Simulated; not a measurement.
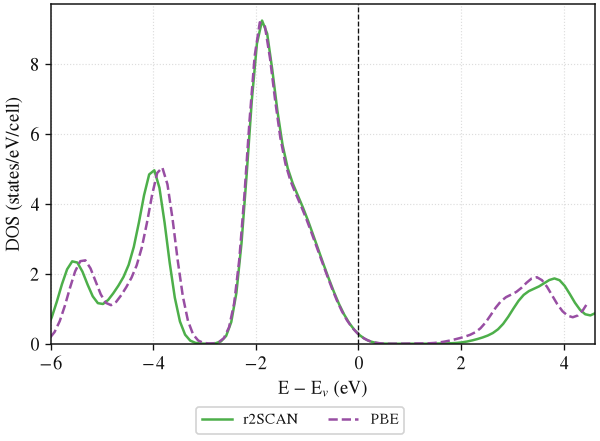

Total densities of states of CuI (zincblende type before straining), space group Imm2 (No. 44), 2 atoms in the primitive cell, relaxed with r2SCAN, then under +3 % shear xy strain (a = 4.26 Å, b = 4.26 Å, c = 4.32 Å, α = 59.50°, β = 59.50°, γ = 59.01°), by two methods on the same cell. The DOS curves are built from the levels of the k mesh with Gaussians 0.55 eV wide, which also blur the band edges; ripples of that width can come from the mesh. Each is counted from its own valence-band top.

How do the methods compare?

r2SCAN gives a gap of 1.64 eV and PBE gives a gap of 1.15 eV.

Settings. r2SCAN: built-in PAW set, no spin polarisation, no spin-orbit coupling, 8×8×8 k mesh, 500 eV cutoff, fixed occupations. PBE: built-in PAW set, no spin polarisation, no spin-orbit coupling, 8×8×8 k mesh, 420 eV cutoff, Fermi-Dirac smearing of 0.02 eV.

Gaps are the smallest over all k points computed. Spin-orbit coupling is left out, which matters for I. LDA, GGA and most meta-GGA functionals understate gaps. r2SCAN: the PAW data sets were made with another functional.

Wall times with 2 atoms in the input: PBE single point, 12 s; r2SCAN single point, 37 s. They ran on 2 threads (processor not recorded). Launch command: `dft run input.yaml --threads 2 --pin off --max-ram 2211MiB --backend cpu --events-out ev --progress --plain --runs-dir out`. This isn't a like-for-like benchmark. The program was a development build.
